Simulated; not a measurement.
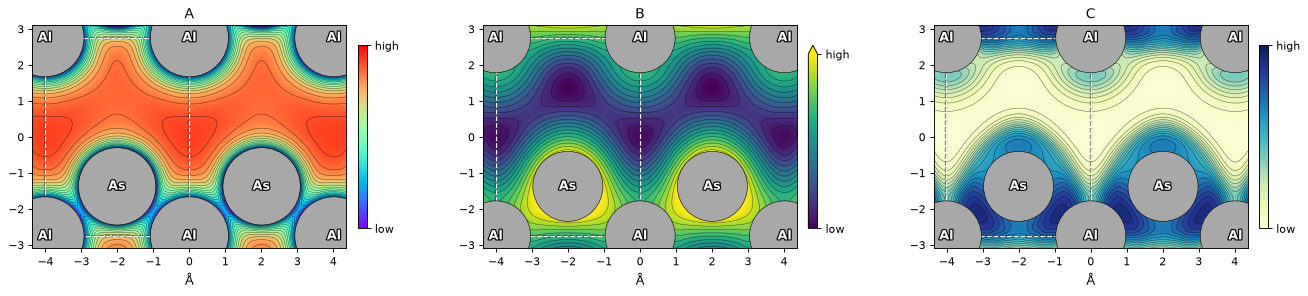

AlAs: 3 fields on the (100) plane of the conventional cell, with unlabelled colour scales. Grey discs cover the atomic cores.

Space group I-4m2; started from the zincblende prototype, which need not be the ambient phase; changed on purpose from its base cell (uniaxial z strain -3.0%); computed pressure about 4 GPa in this cell.

The calculation used DFT, PBE, plane waves, PAW.

```
Al As
1.0
     2.83892   -2.83892    0.00000
     2.83892    2.83892    0.00000
     0.00000    0.00000    5.50751
Al As
2 2
Direct
  0.00000 0.00000 0.00000
  0.50000 0.50000 0.50000
  0.00000 0.50000 0.25000
  0.50000 0.00000 0.75000
```

**Match the panels to the quantities (electron localisation function, electrostatic potential energy of an electron and valence pseudo-density).**

Panel A: electrostatic potential energy of an electron (low next to the atoms, rising into the space between them). Panel B: valence pseudo-density. Panel C: electron localisation function. From the grid: Al–As (2.43 Å): the density is about 0.49 e/Å³ at the midpoint; the ELF peaks at about 0.90 between the atoms; a shared electron pair.

Timing: the PBE single point behind this (2 atoms in its input) needed 1.5 s of wall time on 2 threads of AMD EPYC 7R13 (Zen 3), with a peak memory of 0.48 GiB. Command: `dft run input.yaml --threads 2 --pin off --max-ram 29491MiB --backend cpu --events-out ev --progress --plain --runs-dir out`. The host was shared, and the program was a development build.
